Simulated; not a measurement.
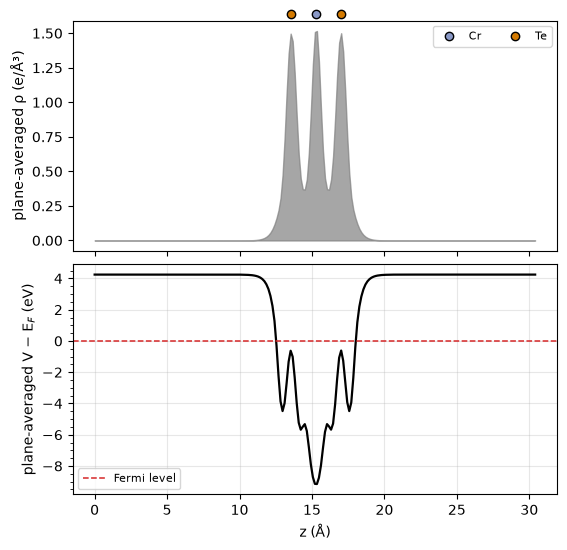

Figure 1: CrTe2 (slab). Plane average of the electrostatic potential (local pseudopotential plus Hartree) felt by an electron and of the valence electron density across the slab. Circles mark the heights of the atoms.

Started from the 1T monolayer prototype, which need not be the ambient phase; changed on purpose from its base cell (uniaxial y strain -5.0%); computed without spin polarisation.

Theory: DFT, PBE, plane waves, PAW.

Core electrons are frozen (PAW), and the valence fields are smoothed inside the atomic spheres.

```yaml
crystal:
  lattice:
    - [3.49513, 0.00000, 0.00000]
    - [-1.74756, 2.87553, 0.00000]
    - [0.00000, 0.00000, 30.54289]
  atoms:
    - { symbol: Cr, position: [0.00000, 0.00000, 0.29467] }
    - { symbol: Te, position: [0.33670, 0.67340, 0.35106] }
    - { symbol: Te, position: [0.66330, 0.32660, 0.23828] }
```

How far above the Fermi level of the calculation is the vacuum level?

4.2 eV.

What are the slab's thickness and the vacuum gap?

The outermost nuclei are 3.4 Å apart, in 3 atomic planes; the rest of the cell's height, 27.1 Å, is vacuum.

The PBE single point behind this (3 atoms in its input) took 8.8 s of wall time on 4 threads of Arm Neoverse V1, with a peak memory of 0.77 GiB. Command: `dft run input.yaml --threads 4 --pin off --max-ram 5529MiB --backend cpu --events-out ev --progress --plain --runs-dir out`. The host was shared, so the time is rough. The program was a development build.
